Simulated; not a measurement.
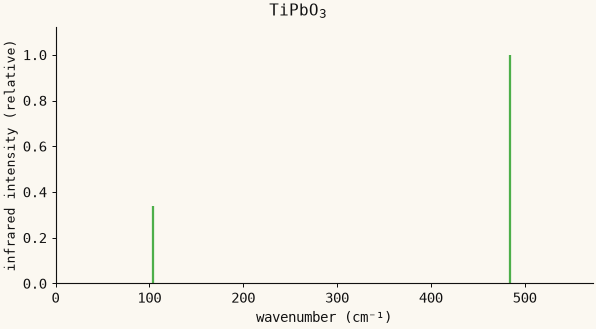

The figure shows the infrared spectrum of the zone-centre phonons for TiPbO₃, space group Pm-3m (No. 221) (cell built by us, not taken from a database). The spectrum is scaled to its strongest line. These are zero-field (TO) frequencies; inactive modes don't show. Modes with imaginary frequency are left out of the spectrum.

Structure:
```xyz
5
Lattice="3.9193 0.0000 0.0000 0.0000 3.9193 0.0000 0.0000 0.0000 3.9193" Properties=species:S:1:pos:R:3 pbc="T T T"
Pb    0.0000    0.0000    0.0000
Ti    1.9597    1.9597    1.9597
O     1.9597    1.9597    0.0000
O     1.9597    0.0000    1.9597
O     0.0000    1.9597    1.9597
```

Computed with an electronic-structure code: perturbation theory at the zone centre of a relaxed insulator, optical modes (intensities summed over a level), dielectric tensors and Born charges, a negative frequency is imaginary, spin-unpolarised plane waves. Level: PBEsol, no spin-orbit coupling.

- periodic directions: 3
- potentials: PAW
- wave cutoff: 420 eV
- k mesh: 6×6×6

Q: Which are the strongest infrared lines?

A: The strongest infrared line is at 484.2 cm⁻¹, followed by 104.2 (34 % of it).

Keep in mind: response not fully shown to be converged on the k mesh.

The computed values:

```csv
frequency (cm⁻¹),degeneracy,infrared ((debye/Å)²/amu)
-157.9,3,241
104.2,3,12.5
227.1,3,0
484.2,3,36.8
```

The PBEsol phonon run behind this took 37 s (wall time) on 4 threads of Arm Neoverse V1, with a peak memory of 0.85 GiB. The command was `dft run input.yaml --threads 4 --pin off --max-ram 7372MiB --backend cpu --events-out ev --progress --plain --runs-dir out`. The host was shared, so the time is rough. The program was a development build.
